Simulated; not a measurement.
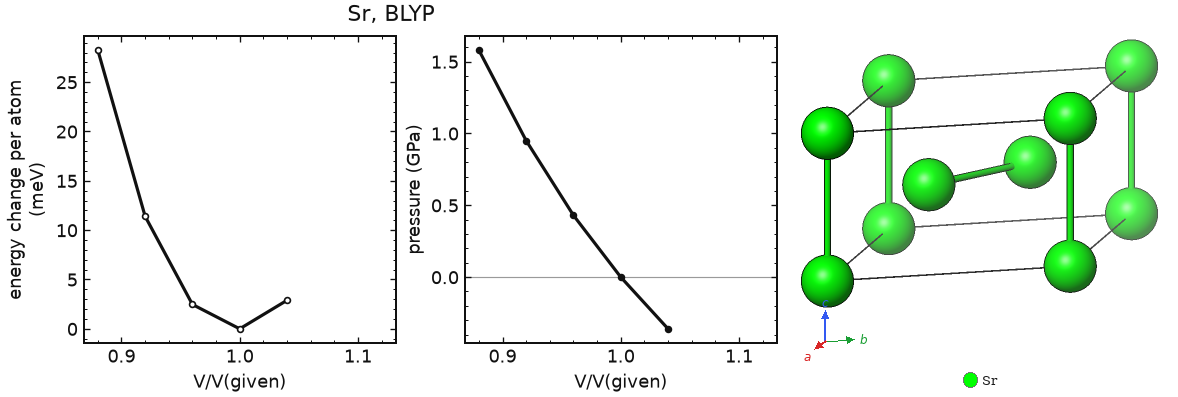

Plotted: energy change per atom and pressure against V/V(given) for Sr, space group P6/mmm (No. 191). The conventional cell is drawn beside the plot.

Structure:
```
Sr
1.0
     6.90409    0.00000    0.00000
    -3.45204    5.97911    0.00000
     0.00000    0.00000    4.13669
Sr
3
Direct
  0.00000 0.00000 0.00000
  0.33333 0.66667 0.50000
  0.66667 0.33333 0.50000
```

Computed with an electronic-structure code: plane-wave DFT, scalar-relativistic PAW made under PBE with cores redone for the functional, no dispersion; the given relaxed cell is scaled uniformly, energy at zero smearing counts from the unscaled cell, pressure at the given Fermi-Dirac smearing is positive in compression. Level: BLYP, no spin polarisation.

```json
{"setting": "wave cutoff", "value": "420 eV"}
{"setting": "smearing width", "value": "0.1 eV"}
{"setting": "k mesh", "value": "6×6×9"}
```

V(given) is 56.92 Å³/atom.

The points at V/V(given) 1.08 and 1.12 are left out of the plot. What values does the calculation give there?

| V/V(given) | energy change per atom (meV) | pressure (GPa) |
| --- | --- | --- |
| 1.08 | 10.25 | −0.66 |
| 1.12 | 21.35 | −0.91 |

Run times: 7 timed runs behind this (BLYP equation of state; inputs of 3 atoms) took 3.4 to 5.2 s of wall time each (median 3.7 s), on 2 threads (processor not recorded). The program was a development build.
